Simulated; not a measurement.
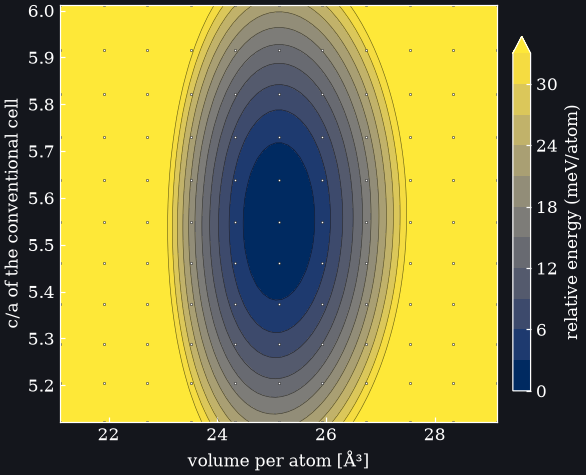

KLuS₂ (R-3m, No. 166; 4 atoms in the cell). The energy is mapped over volume and the cell's shape. First axis: volume per atom. Second axis: c/a of the conventional cell. Nothing is relaxed (fractional coordinates fixed). The scan uses an 11 × 11 grid. Points are written as (first, second). Energies: meV/atom, counted from the lowest grid point. Level of theory: DFT PBE, scalar-relativistic, plane waves, PAW. Settings: cutoff 420 eV, k-mesh 9×9×9, gaussian smearing 0.05 eV, no spin polarisation.

The picture shows filled contours, dots at the grid points, one colour for all values above the top of the scale. Between grid points the surface is interpolated.

Estimate the position of the minimum and the force constants in these coordinates.

The interpolated minimum is at volume per atom ≈ 25.13 Å³, c/a of the conventional cell ≈ 5.549. The curvatures there are about 0.055 eV/(Å³)² and 0.85 eV, with a cross term of about −0.006 eV/Å³ (per cell of 4 atoms). Round the minimum the two coordinates are nearly uncoupled.

The run behind this (4 atoms in its input) took 5.5 min (wall time) on 4 threads of Intel Xeon Platinum 8488C (Sapphire Rapids). The command was `dft run input.yaml --threads 4 --pin off --max-ram 10240MiB --backend cpu --events-out ev --progress --plain --runs-dir out`. The host was shared, and the program was a development build.
